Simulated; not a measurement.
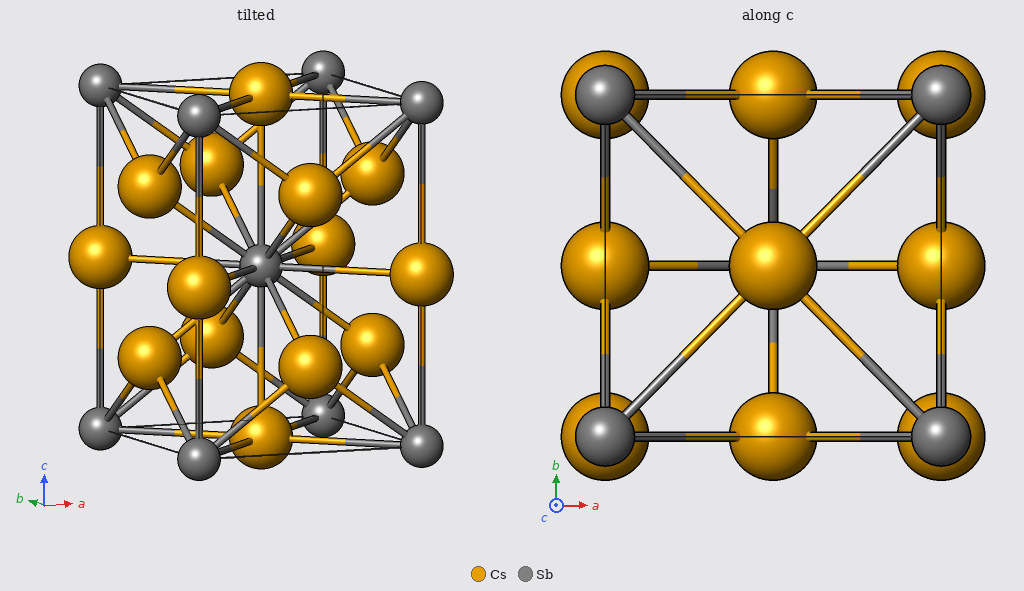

The image is a ball-and-stick drawing of a crystal, viewed slightly off an axis and along the c axis. The edges of the conventional unit cell are marked.

Cs3Sb, space group Immm (No. 71), a = 6.463 Å, b = 6.569 Å, c = 9.215 Å, α = 90.00°, β = 90.00°, γ = 90.00°. The model was built from a structure type filled with these elements by a generator (whether the compound takes this form wasn't checked). The cell was then strained or its atoms displaced on purpose. It was run through an electronic-structure code as a DFT input.

This one geometry was computed with an electronic-structure code (DFT, plane waves, PAW) at three levels of theory: HSE06, PBE and r2SCAN. It was relaxed with r2SCAN and then strained.

> How does the band gap change with the level of theory?

PBE: a gap of 0.75 eV, indirect; r2SCAN: a gap of 1.28 eV, indirect; HSE06: a gap of 1.31 eV, indirect.

> Collect the results in a table.

| level | cutoff (eV) | k-mesh of the run's cell | gap (eV) | pressure (GPa) |
| --- | --- | --- | --- | --- |
| HSE06 | 420 | 4×4×4 | 1.31 | 0.2 |
| PBE | 420 | 6×6×6 | 0.75 | 0.4 |
| r2SCAN | 500 | 6×6×6 | 1.28 | 0.0 |

Gaps are taken on the k-mesh, the band path or extra points of each run.

Wall-clock times with 4 atoms in the input: PBE single point, 9.3 s; r2SCAN single point, 21 s; HSE06 single point, 5 min. They ran on 4 threads (processor not recorded). The times give a sense of scale, and aren't a controlled comparison. The program was a development build.
